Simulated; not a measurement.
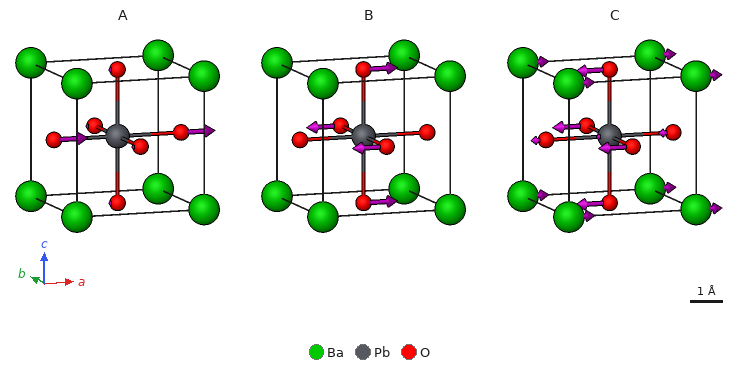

Modes of solid BaPbO$_{3}$ (a generated structure) at a fixed volume, space group Pm-3m (No. 221), at the zone centre (one member of each degenerate set). The purple arrows are the displacements of the atoms (eigenvector over the root of the mass), of arbitrary overall length and sign. Style: ball-and-stick. Shown: the cell of the calculation, slightly off an axis. Only the shorter bonds are drawn.

The calculation used DFT PBE+D3(BJ), scalar-relativistic, plane waves, PAW.

The frequencies depend somewhat on the k-mesh and the smearing.

Question: Give the symmetry species and the selection rules of each.

Answer: A is T₁u, infrared-active by symmetry (553 cm⁻¹). B is T₂u, silent by symmetry (neither infrared- nor Raman-active) (88 cm⁻¹). C is T₁u, infrared-active by symmetry (49 cm⁻¹). The crystal has a centre of inversion, so no mode is both. In a metal the free carriers screen the infrared response.

The PBE+D3(BJ) phonon run behind this took 65 s on 2 threads of Arm Neoverse V2, with a peak memory of 1.2 GiB. The command was `dft run input.yaml --threads 2 --pin off --max-ram 5120MiB --backend cpu --events-out ev --progress --plain --runs-dir out`. The host was shared, so the time is rough. The program was a development build.
